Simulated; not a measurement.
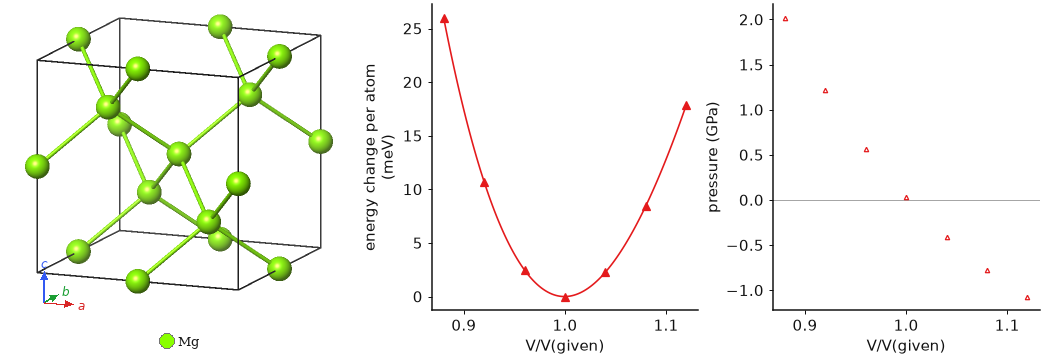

The plot gives the computed energy change per atom and pressure against V/V(given) for Mg, space group Fd-3m (No. 227). The conventional cell is drawn beside the plot.

Structure:
```
CELL_PARAMETERS angstrom
0.00000 3.38728 3.38728
3.38728 0.00000 3.38728
3.38728 3.38728 0.00000
ATOMIC_POSITIONS crystal
Mg 0.12500 0.12500 0.12500
Mg 0.87500 0.87500 0.87500
```

Method: plane-wave DFT, scalar-relativistic PAW made under PBE with cores redone for the functional, no dispersion; the given relaxed cell is scaled uniformly, energy at zero smearing counts from the unscaled cell, pressure at the given Fermi-Dirac smearing is positive in compression. Level: PBEsol, no spin polarisation.

- wave cutoff: 420 eV
- smearing width: 0.1 eV
- k mesh: 9×9×9

V(given) is 38.86 Å³/atom.

> Give the fitted equation-of-state parameters.

A third-order Birch–Murnaghan fit gives V0 = 38.85 Å³/atom, B0 = 12.2 GPa and B′ = 3.9.

> How does the pressure vary with V/V(given)?

It falls from 2.02 GPa at V/V(given) 0.88 to −1.07 GPa at 1.12, and changes sign near 1.00.

Timing: 7 timed runs behind this (PBEsol equation of state; inputs of 2 atoms) needed 1 to 1.3 s of wall time each (median 1.2 s), on 2 threads (processor not recorded). The program was a development build.
